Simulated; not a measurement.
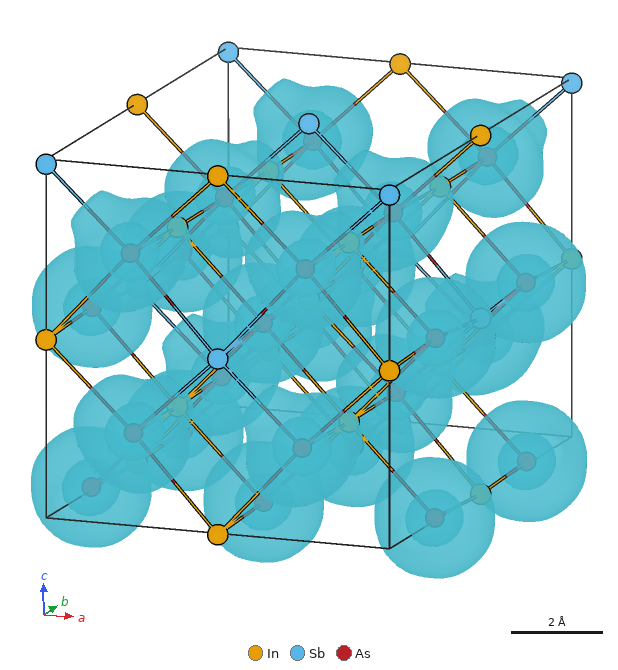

The picture shows: In₃SbAs₄. Isosurface of the ELF at 0.55 (cyan), seen slightly off an axis. Only the valence region is drawn (cores and ρ < 0.01 e/Å³ removed). Sticks mark near contacts.

Space group Fmm2 (the run itself found P1); a cell that goes back to a database of computed crystals (as listed there, or changed since), not necessarily the ambient phase; started from the Li3TaO4-139 prototype, which need not be the ambient phase; changed on purpose from its base cell (shaken).

The calculation used an electronic-structure code, DFT, PBEsol, plane waves, PAW.

```xyz
32
Lattice="-5.7179 -5.7179 -0.0005 0.0013 -0.0023 11.2209 -5.7387 5.7389 0.0015" Properties=species:S:1:pos:R:3 pbc="T T T"
In   -8.5742    2.8554   11.2218
In   -5.7055   -0.0129    5.6106
In   -2.8459    2.8449   11.2213
In   -5.7159    5.7155    5.6116
In   -8.6146    0.0374    2.8060
In   -5.7446   -2.8332    8.4157
In   -2.8863    0.0268    2.8055
In   -5.7550    2.8952    8.4167
In   -5.7453   -2.8320    2.8051
In   -8.6140    0.0363    8.4163
In   -5.7557    2.8964    2.8061
In   -2.8857    0.0258    8.4158
Sb   -5.6481   -0.0697    0.0005
Sb   -8.5168    2.7986    5.6117
Sb   -5.6584    5.6587    0.0015
Sb   -2.7885    2.7881    5.6112
As   -8.6681    0.0401   11.2215
As   -5.7994   -2.8282    5.6103
As   -2.9398    0.0296   11.2210
As   -5.8098    2.9002    5.6113
As   -2.9081   -2.8106    2.8263
As   -5.7768    0.0577    8.4375
As   -2.9185    2.9178    2.8273
As   -0.0485    0.0472    8.4370
As   -5.7487   -2.7793   11.2208
As   -8.6187    0.0913    5.6111
As   -5.7591    2.9491   11.2218
As   -2.8904    0.0808    5.6106
As   -5.7774    0.0591    2.7843
As   -2.9075   -2.8115    8.3940
As   -0.0491    0.0486    2.7838
As   -2.9178    2.9169    8.3950
```

Identify the bonds, lone pairs and shells in this picture.

Answer. The ELF exceeds this value in 16 regions on As in which the atom's valence shell and bonds are merged, counted in one cell of 32 atoms. Regions shared between cells count once.

Values along some short contacts:
Sb–As (2.71 Å): the ELF peaks at about 0.70 in the valence shell of As, 1.2 Å from its nucleus, and is about 0.65 at the midpoint. In–As (2.81 Å): the ELF is about 0.45 at the midpoint.

Run time: the PBEsol relaxation behind this (8 atoms in its input) needed 2.8 min of wall time on 4 threads of Intel Xeon at 2.5 GHz (Skylake/Cascade Lake), with a peak memory of 0.85 GiB. Command: `dft run input.yaml --threads 4 --pin off --max-ram 4608MiB --backend cpu --events-out ev --progress --plain --runs-dir out`. The host was shared, and the program was a development build.
